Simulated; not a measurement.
# Molecular dynamics, with input and output: PtS$_{2}$ (part 2 of 2)

Continued. System: PtS$_{2}$ (R3m, 3 atoms in the cell). Method: DFT, PBEsol, plane waves, PAW, no spin polarisation; cutoff 420 eV, 4×4×4 k-mesh, Fermi–Dirac smearing of 0.086 eV. The structure was built on a prototype by a generator. The geometry comes from this level: r2scan-rvv10. It belongs to a series of runs on one base structure; here: nve at 1000 K.

Geometry of the input (Å; fractional positions):
```
1.7391  1.0041  5.0959
-1.7391  1.0041  5.0959
0.0000  -2.0082  5.0959
Pt -0.0026  -0.0026  -0.0026
S  0.4256  0.4256  0.4256
S  0.2437  0.2437  0.2437
```

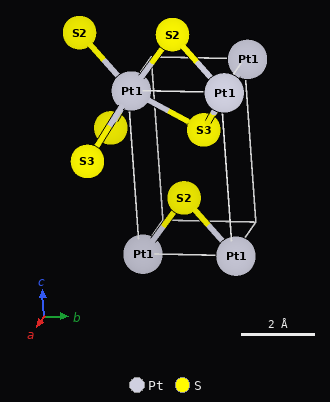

Fig. 1: The geometry at step 21 of the log (ball-and-stick view of the reduced cell, seen slightly off an axis; bonded neighbours outside the cell are drawn too; atoms are numbered from 1 in the order of the input).

```
SCF converged after 8 iterations
Free energy (F): -14154.391423 eV
Harris-Foulkes:  -14154.391423 eV  (|F-HF|=7.28e-12)
Internal energy: -14154.373319 eV  (E = F + TS)
E sigma→0 (E₀):  -14154.382371 eV
Entropy (-TS):   -0.018104 eV (-6.035 meV/atom)
Fermi energy:    11.291285 eV
--- Per-component energies (eV) ---
  E_band       = -305.520261
  E_kinetic    = 850.790709
  E_local      = -2982.238621  (includes V_loc(G=0)·N_el)
  E_nonlocal   = 259.505258
  E_hartree    = 1172.209353
  E_xc         = -452.596280
  E_vxc        = -477.212072  (∫ρ·V_xc dr)
  E_paw        = -10484.268911  (= ΣΔE_a)
  E_vpaw       = -300.784212  (= ΣTr[D̂ρ^β])
  E_aug_tail   = 0.000186  (compensation charges beyond the density's cutoff)
  E_ewald      = -2518.185894
  E_core_change = 0.410880  (= ΣΔE_core)
  E_smearing   = -0.018104  (= −TS)
  E_closure    = 0.000000  (closes the sum)
  Σ components = -14154.391423   (vs F -14154.391423, Δ=0.00e0)
--- Forces (eV/Å), atoms counted from 1 ---
  atom   1  Pt    -0.25313477    -1.12431663     1.28425004
  atom   2  S     -0.17936825     1.26023487    -1.05948695
  atom   3  S      0.43250292    -0.13591855    -0.22475958
  max |Σ_I F_I| component: 3.51e-6 eV/Å
--- MD trajectory: 40 steps, t = 0.0 → 120.0 fs ---
  final state: T = 5144.9 K   F+E_penalty+E_count = -14154.39142309 eV   E_kin = 1.330061 eV
  conserved energy: peak-to-peak 1.702e-3 eV (5.673e-4 eV/atom) over 120.0 fs
```

## Trajectory as extended XYZ (Å, eV, eV/Å), 40 of the 41 frames kept, from step=0 to step=40
```
3
Lattice="1.7391 1.0041 5.0959 -1.7391 1.0041 5.0959 0.0000 -2.0082 5.0959" Properties=species:S:1:pos:R:3:forces:R:3 step=0 time_fs=0.0 energy=-14153.31912 temperature=1000.0
Pt    0.0000    0.0000   -0.0401    0.0000   0.0000  -0.0165
S     0.0000    0.0000    6.5064    0.0000   0.0000   0.0920
S     0.0000    0.0000    3.7255    0.0000   0.0000  -0.0755
3
Lattice="1.7391 1.0041 5.0959 -1.7391 1.0041 5.0959 0.0000 -2.0082 5.0959" Properties=species:S:1:pos:R:3:forces:R:3 step=1 time_fs=3.0 energy=-14153.31932 temperature=1000.9
Pt   -0.0016   -0.0062   -0.0413    0.0170   0.0292  -0.0028
S     0.0001    0.0293    6.5168    0.0035  -0.0240   0.0257
S     0.0097    0.0084    3.7219   -0.0205  -0.0053  -0.0230
3
Lattice="1.7391 1.0041 5.0959 -1.7391 1.0041 5.0959 0.0000 -2.0082 5.0959" Properties=species:S:1:pos:R:3:forces:R:3 step=2 time_fs=6.0 energy=-14153.31765 temperature=994.5
Pt   -0.0032   -0.0124   -0.0424    0.0432   0.0508   0.0130
S     0.0002    0.0585    6.5273    0.0049  -0.0358  -0.0347
S     0.0193    0.0169    3.7182   -0.0481  -0.0150   0.0217
3
Lattice="1.7391 1.0041 5.0959 -1.7391 1.0041 5.0959 0.0000 -2.0082 5.0959" Properties=species:S:1:pos:R:3:forces:R:3 step=3 time_fs=9.0 energy=-14153.31455 temperature=982.8
Pt   -0.0048   -0.0186   -0.0435    0.0783   0.0623   0.0309
S     0.0004    0.0877    6.5378    0.0045  -0.0334  -0.0856
S     0.0288    0.0253    3.7145   -0.0828  -0.0289   0.0547
3
Lattice="1.7391 1.0041 5.0959 -1.7391 1.0041 5.0959 0.0000 -2.0082 5.0959" Properties=species:S:1:pos:R:3:forces:R:3 step=4 time_fs=12.0 energy=-14153.31063 temperature=967.8
Pt   -0.0064   -0.0247   -0.0446    0.1210   0.0626   0.0503
S     0.0005    0.1167    6.5480    0.0024  -0.0164  -0.1261
S     0.0381    0.0336    3.7110   -0.1234  -0.0461   0.0758
3
Lattice="1.7391 1.0041 5.0959 -1.7391 1.0041 5.0959 0.0000 -2.0082 5.0959" Properties=species:S:1:pos:R:3:forces:R:3 step=5 time_fs=15.0 energy=-14153.30646 temperature=951.8
Pt   -0.0078   -0.0308   -0.0457    0.1702   0.0553   0.0709
S     0.0007    0.1457    6.5578   -0.0020   0.0116  -0.1577
S     0.0471    0.0418    3.7078   -0.1682  -0.0669   0.0868
3
Lattice="1.7391 1.0041 5.0959 -1.7391 1.0041 5.0959 0.0000 -2.0082 5.0959" Properties=species:S:1:pos:R:3:forces:R:3 step=6 time_fs=18.0 energy=-14153.30248 temperature=936.4
Pt   -0.0093   -0.0369   -0.0467    0.2251   0.0452   0.0922
S     0.0008    0.1748    6.5672   -0.0084   0.0454  -0.1822
S     0.0555    0.0498    3.7047   -0.2166  -0.0906   0.0900
3
Lattice="1.7391 1.0041 5.0959 -1.7391 1.0041 5.0959 0.0000 -2.0082 5.0959" Properties=species:S:1:pos:R:3:forces:R:3 step=7 time_fs=21.0 energy=-14153.29896 temperature=922.9
Pt   -0.0106   -0.0430   -0.0477    0.2851   0.0346   0.1135
S     0.0010    0.2039    6.5762   -0.0166   0.0807  -0.2010
S     0.0635    0.0575    3.7019   -0.2685  -0.1153   0.0875
3
Lattice="1.7391 1.0041 5.0959 -1.7391 1.0041 5.0959 0.0000 -2.0082 5.0959" Properties=species:S:1:pos:R:3:forces:R:3 step=8 time_fs=24.0 energy=-14153.29614 temperature=912.0
Pt   -0.0118   -0.0490   -0.0487    0.3497   0.0240   0.1325
S     0.0011    0.2333    6.5845   -0.0260   0.1150  -0.2146
S     0.0706    0.0650    3.6993   -0.3237  -0.1390   0.0821
3
Lattice="1.7391 1.0041 5.0959 -1.7391 1.0041 5.0959 0.0000 -2.0082 5.0959" Properties=species:S:1:pos:R:3:forces:R:3 step=9 time_fs=27.0 energy=-14153.29418 temperature=904.4
Pt   -0.0128   -0.0551   -0.0496    0.4184   0.0177   0.1475
S     0.0011    0.2630    6.5923   -0.0369   0.1446  -0.2241
S     0.0769    0.0720    3.6970   -0.3815  -0.1623   0.0767
3
Lattice="1.7391 1.0041 5.0959 -1.7391 1.0041 5.0959 0.0000 -2.0082 5.0959" Properties=species:S:1:pos:R:3:forces:R:3 step=10 time_fs=30.0 energy=-14153.29313 temperature=900.3
Pt   -0.0137   -0.0611   -0.0504    0.4900   0.0225   0.1574
S     0.0010    0.2931    6.5995   -0.0498   0.1649  -0.2313
S     0.0822    0.0787    3.6948   -0.4402  -0.1874   0.0738
3
Lattice="1.7391 1.0041 5.0959 -1.7391 1.0041 5.0959 0.0000 -2.0082 5.0959" Properties=species:S:1:pos:R:3:forces:R:3 step=11 time_fs=33.0 energy=-14153.29288 temperature=899.2
Pt   -0.0143   -0.0671   -0.0512    0.5603   0.0423   0.1626
S     0.0008    0.3236    6.6061   -0.0640   0.1732  -0.2370
S     0.0863    0.0848    3.6929   -0.4963  -0.2155   0.0744
3
Lattice="1.7391 1.0041 5.0959 -1.7391 1.0041 5.0959 0.0000 -2.0082 5.0959" Properties=species:S:1:pos:R:3:forces:R:3 step=12 time_fs=36.0 energy=-14153.29332 temperature=900.9
Pt   -0.0147   -0.0731   -0.0519    0.6227   0.0761   0.1636
S     0.0004    0.3546    6.6120   -0.0777   0.1699  -0.2419
S     0.0890    0.0903    3.6912   -0.5450  -0.2460   0.0783
3
Lattice="1.7391 1.0041 5.0959 -1.7391 1.0041 5.0959 0.0000 -2.0082 5.0959" Properties=species:S:1:pos:R:3:forces:R:3 step=13 time_fs=39.0 energy=-14153.29440 temperature=905.0
Pt   -0.0148   -0.0791   -0.0525    0.6709   0.1205   0.1605
S    -0.0002    0.3861    6.6173   -0.0890   0.1568  -0.2462
S     0.0902    0.0952    3.6896   -0.5819  -0.2773   0.0857
3
Lattice="1.7391 1.0041 5.0959 -1.7391 1.0041 5.0959 0.0000 -2.0082 5.0959" Properties=species:S:1:pos:R:3:forces:R:3 step=14 time_fs=42.0 energy=-14153.29608 temperature=911.5
Pt   -0.0146   -0.0850   -0.0530    0.7001   0.1710   0.1531
S    -0.0011    0.4180    6.6219   -0.0964   0.1363  -0.2501
S     0.0899    0.0993    3.6883   -0.6037  -0.3074   0.0970
3
Lattice="1.7391 1.0041 5.0959 -1.7391 1.0041 5.0959 0.0000 -2.0082 5.0959" Properties=species:S:1:pos:R:3:forces:R:3 step=15 time_fs=45.0 energy=-14153.29836 temperature=920.3
Pt   -0.0141   -0.0909   -0.0535    0.7067   0.2238   0.1410
S    -0.0022    0.4502    6.6258   -0.0987   0.1108  -0.2537
S     0.0880    0.1026    3.6873   -0.6080  -0.3346   0.1127
3
Lattice="1.7391 1.0041 5.0959 -1.7391 1.0041 5.0959 0.0000 -2.0082 5.0959" Properties=species:S:1:pos:R:3:forces:R:3 step=16 time_fs=48.0 energy=-14153.30116 temperature=931.1
Pt   -0.0133   -0.0966   -0.0539    0.6891   0.2750   0.1237
S    -0.0035    0.4828    6.6291   -0.0951   0.0827  -0.2565
S     0.0844    0.1050    3.6866   -0.5941  -0.3578   0.1327
3
Lattice="1.7391 1.0041 5.0959 -1.7391 1.0041 5.0959 0.0000 -2.0082 5.0959" Properties=species:S:1:pos:R:3:forces:R:3 step=17 time_fs=51.0 energy=-14153.30438 temperature=943.5
Pt   -0.0122   -0.1022   -0.0543    0.6470   0.3210   0.1010
S    -0.0052    0.5155    6.6316   -0.0850   0.0549  -0.2579
S     0.0791    0.1064    3.6862   -0.5620  -0.3759   0.1568
3
Lattice="1.7391 1.0041 5.0959 -1.7391 1.0041 5.0959 0.0000 -2.0082 5.0959" Properties=species:S:1:pos:R:3:forces:R:3 step=18 time_fs=54.0 energy=-14153.30792 temperature=957.2
Pt   -0.0107   -0.1077   -0.0546    0.5822   0.3573   0.0731
S    -0.0070    0.5485    6.6335   -0.0690   0.0313  -0.2575
S     0.0724    0.1068    3.6863   -0.5132  -0.3886   0.1844
3
Lattice="1.7391 1.0041 5.0959 -1.7391 1.0041 5.0959 0.0000 -2.0082 5.0959" Properties=species:S:1:pos:R:3:forces:R:3 step=19 time_fs=57.0 energy=-14153.31172 temperature=972.0
Pt   -0.0091   -0.1130   -0.0549    0.4985   0.3793   0.0403
S    -0.0091    0.5815    6.6346   -0.0483   0.0170  -0.2550
S     0.0643    0.1061    3.6868   -0.4502  -0.3963   0.2147
3
Lattice="1.7391 1.0041 5.0959 -1.7391 1.0041 5.0959 0.0000 -2.0082 5.0959" Properties=species:S:1:pos:R:3:forces:R:3 step=21 time_fs=63.0 energy=-14153.32073 temperature=1007.1
Pt   -0.0051   -0.1231   -0.0554    0.2920   0.3676  -0.0341
S    -0.0135    0.6476    6.6348    0.0026   0.0355  -0.2444
S     0.0446    0.1016    3.6898   -0.2945  -0.4031   0.2784
3
Lattice="1.7391 1.0041 5.0959 -1.7391 1.0041 5.0959 0.0000 -2.0082 5.0959" Properties=species:S:1:pos:R:3:forces:R:3 step=22 time_fs=66.0 energy=-14153.32659 temperature=1029.9
Pt   -0.0029   -0.1279   -0.0557    0.1754   0.3364  -0.0677
S    -0.0157    0.6808    6.6340    0.0331   0.0702  -0.2374
S     0.0334    0.0977    3.6924   -0.2085  -0.4066   0.3050
3
Lattice="1.7391 1.0041 5.0959 -1.7391 1.0041 5.0959 0.0000 -2.0082 5.0959" Properties=species:S:1:pos:R:3:forces:R:3 step=23 time_fs=69.0 energy=-14153.33379 temperature=1057.8
Pt   -0.0006   -0.1326   -0.0560    0.0536   0.2949  -0.0902
S    -0.0179    0.7142    6.6324    0.0668   0.1173  -0.2319
S     0.0217    0.0927    3.6957   -0.1204  -0.4121   0.3221
3
Lattice="1.7391 1.0041 5.0959 -1.7391 1.0041 5.0959 0.0000 -2.0082 5.0959" Properties=species:S:1:pos:R:3:forces:R:3 step=24 time_fs=72.0 energy=-14153.34264 temperature=1092.2
Pt    0.0017   -0.1371   -0.0563   -0.0705   0.2455  -0.0980
S    -0.0199    0.7479    6.6303    0.1016   0.1739  -0.2307
S     0.0096    0.0866    3.7000   -0.0311  -0.4194   0.3287
3
Lattice="1.7391 1.0041 5.0959 -1.7391 1.0041 5.0959 0.0000 -2.0082 5.0959" Properties=species:S:1:pos:R:3:forces:R:3 step=25 time_fs=75.0 energy=-14153.35353 temperature=1134.5
Pt    0.0040   -0.1416   -0.0567   -0.1945   0.1861  -0.0925
S    -0.0215    0.7821    6.6275    0.1351   0.2413  -0.2349
S    -0.0025    0.0793    3.7052    0.0594  -0.4273   0.3274
3
Lattice="1.7391 1.0041 5.0959 -1.7391 1.0041 5.0959 0.0000 -2.0082 5.0959" Properties=species:S:1:pos:R:3:forces:R:3 step=26 time_fs=78.0 energy=-14153.36708 temperature=1187.2
Pt    0.0061   -0.1459   -0.0571   -0.3162   0.1138  -0.0764
S    -0.0229    0.8169    6.6241    0.1661   0.3224  -0.2445
S    -0.0145    0.0709    3.7112    0.1501  -0.4362   0.3209
3
Lattice="1.7391 1.0041 5.0959 -1.7391 1.0041 5.0959 0.0000 -2.0082 5.0959" Properties=species:S:1:pos:R:3:forces:R:3 step=27 time_fs=81.0 energy=-14153.38427 temperature=1253.9
Pt    0.0082   -0.1502   -0.0576   -0.4345   0.0299  -0.0499
S    -0.0237    0.8527    6.6200    0.1937   0.4184  -0.2601
S    -0.0261    0.0613    3.7181    0.2409  -0.4483   0.3099
3
Lattice="1.7391 1.0041 5.0959 -1.7391 1.0041 5.0959 0.0000 -2.0082 5.0959" Properties=species:S:1:pos:R:3:forces:R:3 step=28 time_fs=84.0 energy=-14153.40618 temperature=1339.0
Pt    0.0100   -0.1545   -0.0581   -0.5547  -0.0592  -0.0117
S    -0.0241    0.8895    6.6152    0.2197   0.5259  -0.2813
S    -0.0370    0.0505    3.7258    0.3350  -0.4667   0.2930
3
Lattice="1.7391 1.0041 5.0959 -1.7391 1.0041 5.0959 0.0000 -2.0082 5.0959" Properties=species:S:1:pos:R:3:forces:R:3 step=29 time_fs=87.0 energy=-14153.43397 temperature=1446.8
Pt    0.0116   -0.1588   -0.0586   -0.6846  -0.1459   0.0393
S    -0.0239    0.9278    6.6097    0.2486   0.6406  -0.3057
S    -0.0470    0.0384    3.7344    0.4361  -0.4947   0.2664
3
Lattice="1.7391 1.0041 5.0959 -1.7391 1.0041 5.0959 0.0000 -2.0082 5.0959" Properties=species:S:1:pos:R:3:forces:R:3 step=30 time_fs=90.0 energy=-14153.46909 temperature=1583.3
Pt    0.0129   -0.1631   -0.0591   -0.8214  -0.2265   0.1005
S    -0.0229    0.9677    6.6033    0.2788   0.7679  -0.3287
S    -0.0558    0.0250    3.7436    0.5425  -0.5414   0.2282
3
Lattice="1.7391 1.0041 5.0959 -1.7391 1.0041 5.0959 0.0000 -2.0082 5.0959" Properties=species:S:1:pos:R:3:forces:R:3 step=31 time_fs=93.0 energy=-14153.51369 temperature=1755.8
Pt    0.0139   -0.1676   -0.0595   -0.9467  -0.2961   0.1744
S    -0.0213    1.0098    6.5961    0.2999   0.8985  -0.3538
S    -0.0632    0.0101    3.7535    0.6468  -0.6024   0.1794
3
Lattice="1.7391 1.0041 5.0959 -1.7391 1.0041 5.0959 0.0000 -2.0082 5.0959" Properties=species:S:1:pos:R:3:forces:R:3 step=32 time_fs=96.0 energy=-14153.56857 temperature=1967.7
Pt    0.0144   -0.1722   -0.0598   -1.0398  -0.3488   0.2747
S    -0.0188    1.0543    6.5878    0.3013   0.9894  -0.3904
S    -0.0688   -0.0064    3.7639    0.7386  -0.6406   0.1157
3
Lattice="1.7391 1.0041 5.0959 -1.7391 1.0041 5.0959 0.0000 -2.0082 5.0959" Properties=species:S:1:pos:R:3:forces:R:3 step=33 time_fs=99.0 energy=-14153.63307 temperature=2217.0
Pt    0.0144   -0.1770   -0.0601   -1.0893  -0.3926   0.3837
S    -0.0155    1.1015    6.5786    0.2809   1.0485  -0.4266
S    -0.0724   -0.0247    3.7746    0.8084  -0.6559   0.0429
3
Lattice="1.7391 1.0041 5.0959 -1.7391 1.0041 5.0959 0.0000 -2.0082 5.0959" Properties=species:S:1:pos:R:3:forces:R:3 step=34 time_fs=102.0 energy=-14153.70713 temperature=2503.7
Pt    0.0140   -0.1819   -0.0601   -1.0895  -0.4471   0.4932
S    -0.0114    1.1516    6.5681    0.2418   1.1028  -0.4631
S    -0.0738   -0.0447    3.7854    0.8477  -0.6556  -0.0302
3
Lattice="1.7391 1.0041 5.0959 -1.7391 1.0041 5.0959 0.0000 -2.0082 5.0959" Properties=species:S:1:pos:R:3:forces:R:3 step=35 time_fs=105.0 energy=-14153.79189 temperature=2832.1
Pt    0.0131   -0.1870   -0.0600   -1.0413  -0.5360   0.6115
S    -0.0067    1.2046    6.5564    0.1885   1.1738  -0.5144
S    -0.0729   -0.0665    3.7961    0.8528  -0.6378  -0.0971
3
Lattice="1.7391 1.0041 5.0959 -1.7391 1.0041 5.0959 0.0000 -2.0082 5.0959" Properties=species:S:1:pos:R:3:forces:R:3 step=36 time_fs=108.0 energy=-14153.88910 temperature=3208.4
Pt    0.0117   -0.1924   -0.0595   -0.9498  -0.6690   0.7443
S    -0.0015    1.2608    6.5434    0.1236   1.2603  -0.5936
S    -0.0697   -0.0900    3.8065    0.8262  -0.5913  -0.1507
3
Lattice="1.7391 1.0041 5.0959 -1.7391 1.0041 5.0959 0.0000 -2.0082 5.0959" Properties=species:S:1:pos:R:3:forces:R:3 step=37 time_fs=111.0 energy=-14153.99976 temperature=3636.2
Pt    0.0099   -0.1981   -0.0588   -0.8204  -0.8345   0.8920
S     0.0041    1.3204    6.5287    0.0503   1.3426  -0.7041
S    -0.0643   -0.1152    3.8166    0.7701  -0.5081  -0.1879
3
Lattice="1.7391 1.0041 5.0959 -1.7391 1.0041 5.0959 0.0000 -2.0082 5.0959" Properties=species:S:1:pos:R:3:forces:R:3 step=38 time_fs=114.0 energy=-14154.12327 temperature=4112.8
Pt    0.0077   -0.2041   -0.0576   -0.6587  -0.9937   1.0440
S     0.0098    1.3836    6.5121   -0.0274   1.3917  -0.8349
S    -0.0568   -0.1417    3.8261    0.6861  -0.3981  -0.2091
3
Lattice="1.7391 1.0041 5.0959 -1.7391 1.0041 5.0959 0.0000 -2.0082 5.0959" Properties=species:S:1:pos:R:3:forces:R:3 step=39 time_fs=117.0 energy=-14154.25611 temperature=4624.4
Pt    0.0053   -0.2106   -0.0560   -0.4671  -1.0933   1.1764
S     0.0154    1.4507    6.4932   -0.1062   1.3681  -0.9604
S    -0.0474   -0.1693    3.8351    0.5732  -0.2747  -0.2160
3
Lattice="1.7391 1.0041 5.0959 -1.7391 1.0041 5.0959 0.0000 -2.0082 5.0959" Properties=species:S:1:pos:R:3:forces:R:3 step=40 time_fs=120.0 energy=-14154.39142 temperature=5144.9
Pt    0.0026   -0.2175   -0.0538   -0.2531  -1.1243   1.2842
S     0.0207    1.5214    6.4718   -0.1794   1.2602  -1.0595
S    -0.0365   -0.1976    3.8435    0.4325  -0.1359  -0.2248
```

## Summary

| quantity | value |
| --- | --- |
| outcome | finished |
| mean temperature over the second half | 2149 K |
| trajectory | 40 steps, 120 fs |
| ensemble | nve |
| temperature in the input | 1000 K |
| time step | 3.0 fs |
| space group of the start (tolerance 0.01 Å) | R3m (160) |
| electrons treated | 30 |
| potential energy (free energy of the electrons) (last step) | −14154.3914 eV |
| Fermi energy (last step) | 11.291 eV |
| largest force (length of the vector) (last step) | 1.726 eV/Å |
| wall time | 25 s (CPU time 93 s) |
| peak memory | 0.38 GiB |

## Notes

Spin–orbit coupling is left out, which matters for Pt. The k-point mesh may be coarse for a cell of this size, so the results may not be converged. So short a trajectory is not equilibrated.

Hardware: 4 threads of Arm Neoverse V1. The host was shared with other jobs. The program was a development build.
